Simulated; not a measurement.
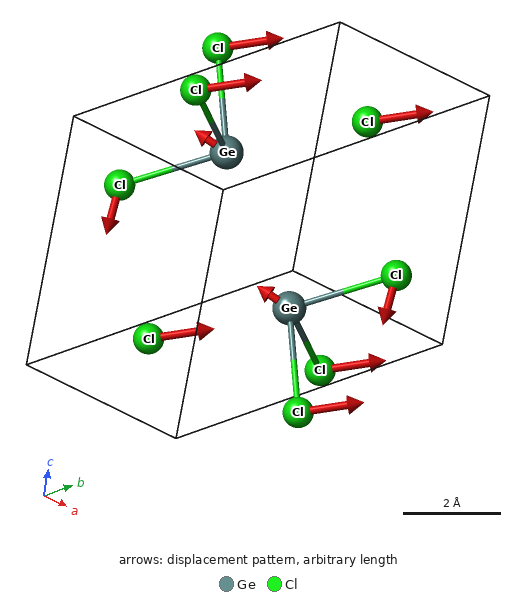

One vibrational mode of solid GeCl2 (a generated structure) at the zone centre. The red arrows give the relative displacements of the atoms. Style: ball-and-stick. Shown: the cell of the calculation, from a free direction.

Level of theory: DFT PBE+D3(BJ), scalar-relativistic, plane waves, PAW.

Input file:
```yaml
crystal:
  lattice:
    - [4.3481280934, 0.0093206524, 0.0168975979]
    - [2.1159680626, 5.748535328, 0.0167450106]
    - [1.3458371545, 0.8674206554, 6.4407162446]
  atoms:
    - { symbol: Ge, position: [0.7756737201, 0.5041530862, 0.2669613398] }
    - { symbol: Ge, position: [0.2243262799, 0.4958469138, 0.7330386602] }
    - { symbol: Cl, position: [0.9656494058, 0.7845445651, 0.3486580063] }
    - { symbol: Cl, position: [0.6932944544, 0.7301529696, 0.9066001404] }
    - { symbol: Cl, position: [0.3067055456, 0.2698470304, 0.0933998596] }
    - { symbol: Cl, position: [0.0343505942, 0.2154554349, 0.6513419937] }
basis:
  ecutwfc: 420
kpoints:
  mp_grid: { grid: [6, 4, 4] }
hamiltonian:
  xc: pbe
  dispersion: d3bj
scf:
  occupations: { method: fixed }
output:
  eigenvalues: true
phonons:
  method: dfpt
  dielectric: true
  rigid_motions: translations
  eigenvectors: true
  qmesh: [2, 1, 1]
  temperatures: { t_max: 1000, t_step: 100 }
  qpath:
    path:
      - [[0.0, 0.0, 0.0], [0.0, 0.0, -0.5]]
      - [[0.0, -0.5, 0.0], [0.0, 0.0, 0.0], [-0.5, 0.0, 0.0]]
      - [[-0.5, -0.5, -0.5], [0.0, 0.0, 0.0], [-0.5, -0.5, 0.0]]
      - [[-0.5, 0.0, -0.5], [0.0, 0.0, 0.0], [0.0, -0.5, -0.5]]
    npoints: 8
```

Launched with:
```bash
dft run input.yaml --threads 1 --pin off --max-ram 3072MiB --backend cpu --events-out ev --progress --plain --runs-dir out
```

Frequencies are those without the non-analytic (LO–TO) term.

**What mode is this, and where does it lie in the spectrum?**

This is the A_u mode at 4.22 THz, optical level 8 of 15, counted from below, infrared-active by symmetry. It mainly bends the Cl–Ge bonds; the kinetic energy is shared as Cl 77 %, Ge 23 %. Its infrared intensity is 2.3 (D/Å)²/amu.

Cost: the PBE+D3(BJ) phonon run behind this needed 17 min of wall time on one thread of Arm Neoverse V2, with a peak memory of 1.7 GiB. The host was shared, so the time is rough. The program was a development build.
